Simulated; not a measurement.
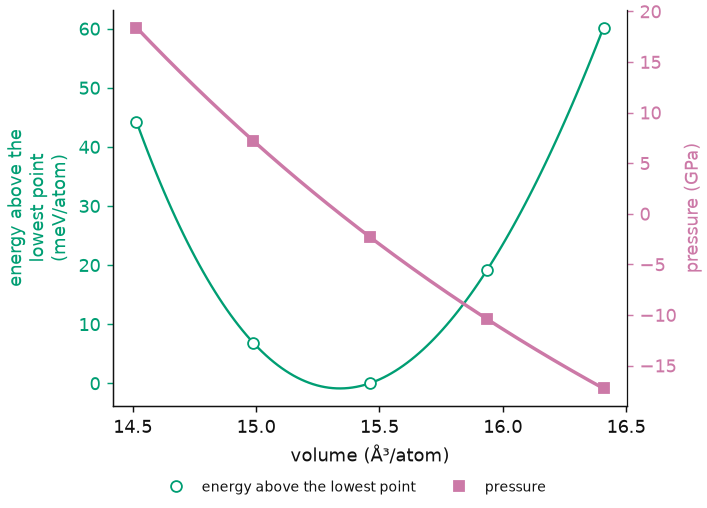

The plot gives the computed energy above the lowest point and pressure against volume for Mo, space group Im-3m (No. 229) (one of a set of cubic test structures, which need not be the stable phase).

Computed with a development build: equation of state of a cubic crystal from periodic Kohn-Sham density functional theory without spin, third-order Birch-Murnaghan fit to the free energies; pressure corrected for the finite basis. Level: HSE06.

- structure type: bcc
- atoms in cell: 1
- space group number: 229
- lattice centring: body-centred primitive
- k mesh: 6×6×6
- occupation method: Fermi–Dirac
- occupation width: 0.1 eV
- wave cutoff: 500 eV
- datasets: hand-made PAW
- density tolerance: 1e-10 eV
- bands: 11
- density cutoff ratio: 4
- search for lower states: default
- exchange singularity: regularized

Question: What equilibrium volume and bulk modulus follow from the curve?

Answer: A third-order Birch–Murnaghan fit gives V0 = 15.34 Å³/atom, B0 = 296 GPa and B′ = 4.3.

Question: What does the pressure do across the range?

Answer: It falls from 18.4 GPa at volume 14.52 Å³/atom to −17.3 GPa at 16.41 Å³/atom, and changes sign near 15.35 Å³/atom.

Note: coarse k-mesh, values are not converged in k.
